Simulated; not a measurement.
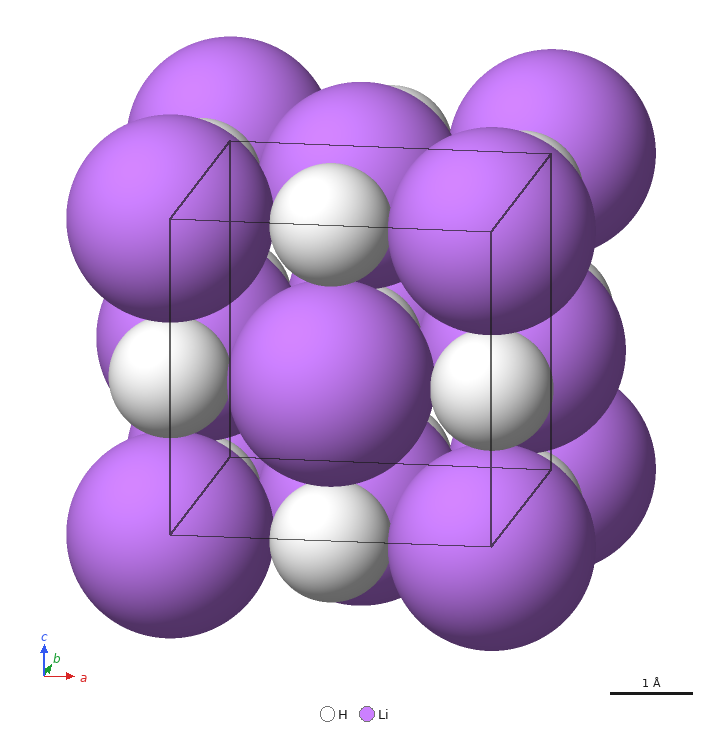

Drawn in the space-filling manner and seen slightly off an axis. One drawn cell (a repeat of the simulation cell) is framed, with atoms on its boundary repeated.

LiH, a = 4.006 Å, b = 4.006 Å, c = 4.006 Å, α = 90.00°, β = 90.00°, γ = 88.53°. Strictly the space group is Immm (No. 71, within 0.01 Å). It is a distorted form of a face-centred cubic structure, space group Fm-3m (No. 225) within 0.25 Å: rock salt (NaCl type). Origin of the cell: a structure type filled with these elements by a generator (whether the compound takes this form wasn't checked). The cell was then strained or its atoms displaced on purpose. A calculation with the program used it as input.

This one geometry was computed with an electronic-structure code (DFT, plane waves, PAW) at three levels of theory: PBE, HSE06 and r2SCAN. It was relaxed with r2SCAN and then strained.

Q: How does the band gap change with the level of theory?

A: PBE: a gap of 2.98 eV, indirect, though the smallest direct gap is only 3 meV larger; r2SCAN: a gap of 3.62 eV, indirect, though the smallest direct gap is only 3 meV larger; HSE06: a gap of 3.97 eV, indirect, though the smallest direct gap is only 3 meV larger.

Q: Collect the results in a table.

A:
| level | cutoff (eV) | k-mesh of the run's cell | gap (eV) | pressure (GPa) |
| --- | --- | --- | --- | --- |
| PBE | 420 | 10×10×10 | 2.98 | 0.0 |
| HSE06 | 420 | 8×8×8 | 3.97 | -0.5 |
| r2SCAN | 500 | 10×10×10 | 3.62 | 0.0 |

Gaps are taken on the k-mesh, the band path or extra points of each run.

Wall-clock times with 2 atoms in the input: PBE single point, 0.6 s; r2SCAN single point, 1.1 s; HSE06 single point, 10 s. They ran on 4 threads (processor not recorded). The times give a sense of scale, and aren't a controlled comparison. The program was a development build.
